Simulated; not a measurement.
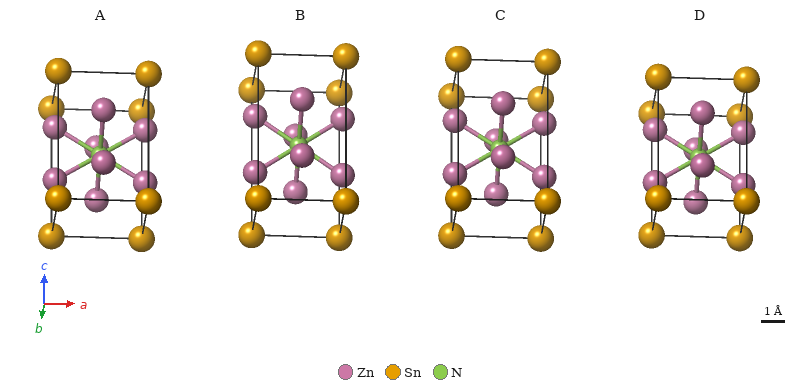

4 geometries from one relaxation of solid Zn₄SnN (a generated structure, set up in P4/mmm) (coarse preliminary run), in shuffled order. Style: ball-and-stick. Shown: the cell of the calculation, from a free direction.

Level of theory: DFT PBE, scalar-relativistic, plane waves, PAW. Set-up: plane-wave cutoff 420 eV; k-point mesh 4 × 4 × 4; occupations gaussian; smearing width 0.1 eV; no spin polarisation; cell and atoms relaxed; force threshold 0.04 eV/Å; at most 70 steps.

Question: Order the frames from highest to lowest energy.

Answer: D, A, C, B. They are steps 0, 1, 3, 10, at +223 meV per atom, +87.6 meV per atom, +18.1 meV per atom relative to the last. The largest moves relative to the cell, 0.16 Å, are those of Zn atoms. Sn and N stay in place. The drawn cell changes as follows: a = b 3.865 → 3.837 Å (−0.7 %), c 5.838 → 6.962 Å (+19.2 %); the volume changes by +17.5 %. Among the contacts that change: Sn–Zn 2.545 → 2.869 Å, N–Zn 2.309 → 2.345 Å. Bond angles that change, for instance: N–Zn–N 113.6° → 109.8°. The space group stays P4/mmm (No. 123). The energy falls by 223 meV per atom in 8 accepted moves (10 points after the start). Largest force component: 0.9 eV/Å at the start, 0.0056 eV/Å at the end. The pressure goes from 17.78 to −0.07 GPa. At 2 points the geometry stayed and the basis and grid were re-selected for the new cell (energy shift of 10.9 meV per atom at most each time).

Limits of the set-up: the k-point mesh may be coarse for a cell with partly filled bands; without a dispersion correction the spacing of layers or molecules that only dispersion holds together is unreliable.

The PBE cell relaxation behind this (6 atoms in its input) took 61 s on one thread of Intel Xeon at 2.7 GHz, with a peak memory of 0.44 GiB. Command: `dft run input.yaml --threads 1 --pin off --max-ram 2560MiB --backend cpu --events-out ev --progress --plain --runs-dir out`. The host was shared, and the program was a development build.
